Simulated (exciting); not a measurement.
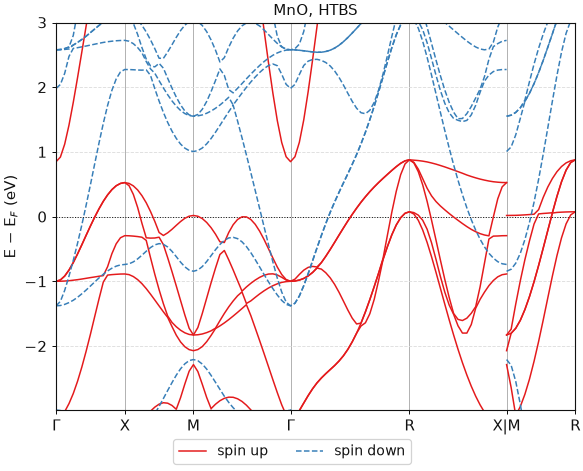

Band structure. Energies are counted from the Fermi level.

What lattice type does the k path imply?

Answer. A simple cubic lattice: the path Γ–X–M–Γ–R–X|M–R runs through the special points of its Brillouin zone.

Calculation on CsCl-type MnO, space group Pm-3m (No. 221), 2 atoms in the cell, volume scaled by a factor 0.96; cubic a = 2.636 Å.

Computed with exciting sodium: HTBS, all-electron LAPW+lo, shipped species files, valence relativity iora*, collinear spin, ferromagnetic start, no spin-orbit coupling, 8×8×8 k mesh, Gaussian smearing of 0.05 eV.

Metal, semiconductor or insulator?

Answer. A metal: bands cross the Fermi level along this path.

The run ends ferromagnetic, with 3.39 μB a cell. A cell with one magnetic atom can't hold antiferromagnetic order, which such compounds often take. Semilocal functionals often make such compounds metallic where correlation or magnetic order opens a gap, which also shifts bond lengths. The k mesh is thin for a metal, so its Fermi level is uncertain. Most measured crystals of this composition in the Crystallography Open Database have another space group (No. 225). The cell was built from a pattern and not relaxed, so its bond lengths can be off. Bands are joined in order of energy, so crossings between the computed points show as kinks or gaps.

The HTBS band structure behind this (2 atoms in its input) took 2.2 min on one thread of Arm Neoverse V1. The command was `OMP_NUM_THREADS=1 exciting_smp`. The host was shared with other jobs.
